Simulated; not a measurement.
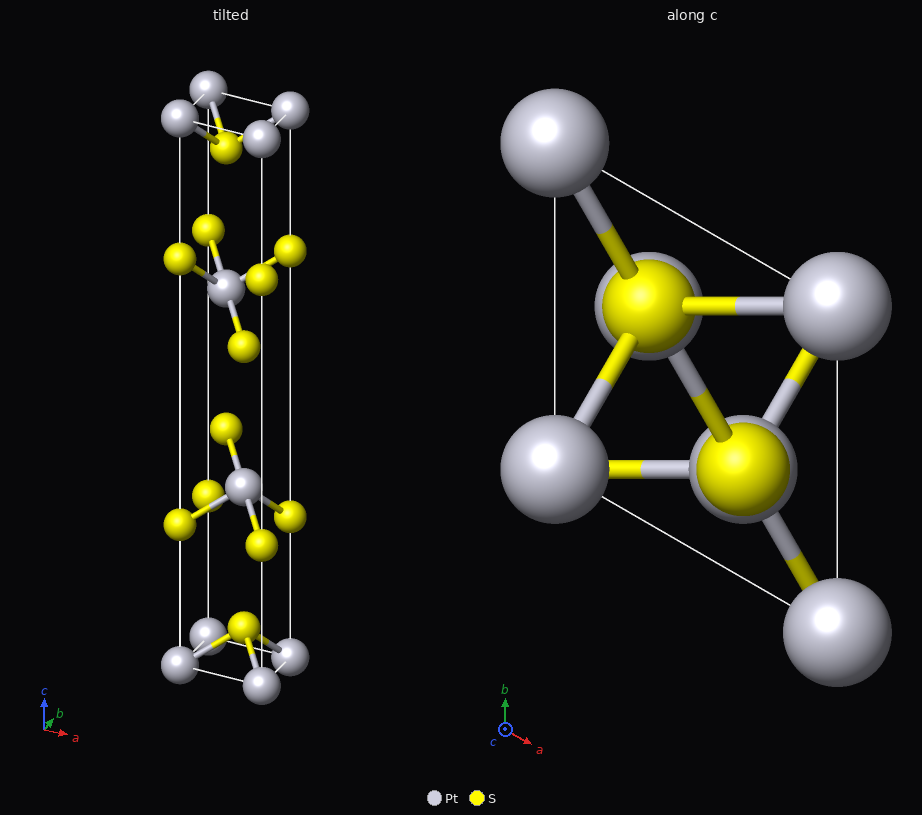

Figure: ball-and-stick view slightly off an axis and along the c axis. The parallelepiped is the conventional unit cell.

PtS2, cadmium chloride (CdCl₂) type, space group R-3m (No. 166), a = 3.435 Å, b = 3.435 Å, c = 16.973 Å, α = 90.00°, β = 90.00°, γ = 120.00°. Source of the structure: a structure type filled with these elements by a generator (whether the compound takes this form wasn't checked). The cell was then strained or its atoms displaced on purpose. The program was used for an electronic-structure calculation on it.

This one geometry was computed with an electronic-structure code (DFT, plane waves, PAW) at three levels of theory: PBE, HSE06 and r2SCAN.

Question: Which level gives the highest pressure at this volume, and what does that say about its equilibrium volume?

Answer: Highest: PBE (7.7 GPa), which points to the largest equilibrium volume. Lowest, with the smallest volume: HSE06 (3.3 GPa). Levels within 0.5 GPa of each other can't be told apart.

Question: How does the band gap change with the level of theory?

Answer: PBE: a gap of 0.96 eV, indirect; r2SCAN: a gap of 1.14 eV, indirect; HSE06: a gap of 1.79 eV, indirect.

Question: Collect the results in a table.

Answer:
| level | cutoff (eV) | k-mesh of the run's cell | gap (eV) | pressure (GPa) |
| --- | --- | --- | --- | --- |
| PBE | 420 | 8×8×8 | 0.96 | 7.7 |
| HSE06 | 420 | 6×6×6 | 1.79 | 3.3 |
| r2SCAN | 500 | 8×8×8 | 1.14 | 5.4 |

Gaps are taken on the k-mesh, the band path or extra points of each run.

Wall-clock times with 3 atoms in the input: PBE single point, 1.1 s; r2SCAN single point, 2.3 s; HSE06 single point, 56 s. They ran on 4 threads (processor not recorded). Launch command: `dft run input.yaml --threads 4 --pin off --max-ram 3686MiB --backend cpu --events-out ev --progress --plain --runs-dir out`. Each time covers all that its run computed. The program was a development build.
